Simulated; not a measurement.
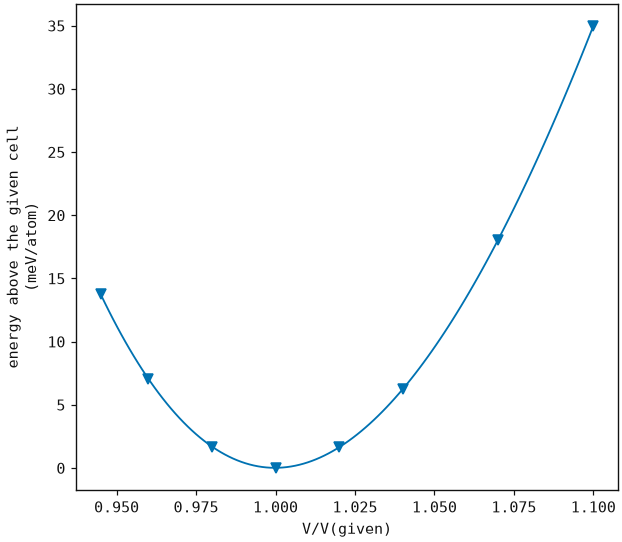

The picture above shows the energy above the given cell against V/V(given) for TePb, space group P6_3/mmc (No. 194) (cell built by us, not taken from a database).

Structure:
```cif
data_structure
_symmetry_space_group_name_H-M 'P 1'
_symmetry_Int_Tables_number 1
_cell_length_a 4.5708
_cell_length_b 4.5708
_cell_length_c 7.9621
_cell_angle_alpha 90.000
_cell_angle_beta 90.000
_cell_angle_gamma 120.000
_cell_volume 144.06
loop_
_atom_site_label
_atom_site_type_symbol
_atom_site_fract_x
_atom_site_fract_y
_atom_site_fract_z
_atom_site_occupancy
Pb1 Pb 0.00000 0.00000 0.00000 1
Pb2 Pb 0.00000 0.00000 0.50000 1
Te1 Te 0.33333 0.66667 0.25000 1
Te2 Te 0.66667 0.33333 0.75000 1
```

Method: plane-wave density functional theory, PAW datasets, Gaussian smearing 0.05 eV: equation of state, the given cell scaled in volume with shape and atoms relaxed at each volume (as far as symmetry leaves them free); third-order Birch-Murnaghan fit. Level: PBE, no spin polarisation.

- PAW set: soft_2
- wave cutoff: 420 eV
- k mesh: 8×8×6

V(given) is 36.02 Å³/atom.

From this curve and the settings, what does the calculation give for the pressure at the same points?

The pressure falls from 2.348 GPa at V/V(given) 0.945 to −2.861 GPa at 1.100, and changes sign near 1.000.

```json
{"V/V(given)": "0.945", "pressure (GPa)": "2.348"}
{"V/V(given)": "0.960", "pressure (GPa)": "1.644"}
{"V/V(given)": "0.980", "pressure (GPa)": "0.779"}
{"V/V(given)": "1.000", "pressure (GPa)": "-0.002"}
{"V/V(given)": "1.020", "pressure (GPa)": "-0.721"}
{"V/V(given)": "1.040", "pressure (GPa)": "-1.340"}
{"V/V(given)": "1.070", "pressure (GPa)": "-2.163"}
{"V/V(given)": "1.100", "pressure (GPa)": "-2.861"}
```

Wall times with 4 atoms in the input, where recorded: PBE fixed-volume relaxation (7 runs), 11 to 18 s each; PBE single point, 37 s. They ran on 2 threads of Arm Neoverse V2. Launch command: `dft run input.yaml --threads 2 --pin off --max-ram 2662MiB --backend cpu --events-out ev --progress --plain --runs-dir out`. The times give a sense of scale, and aren't a controlled comparison. The hosts were shared, so the times are rough. The program was a development build.
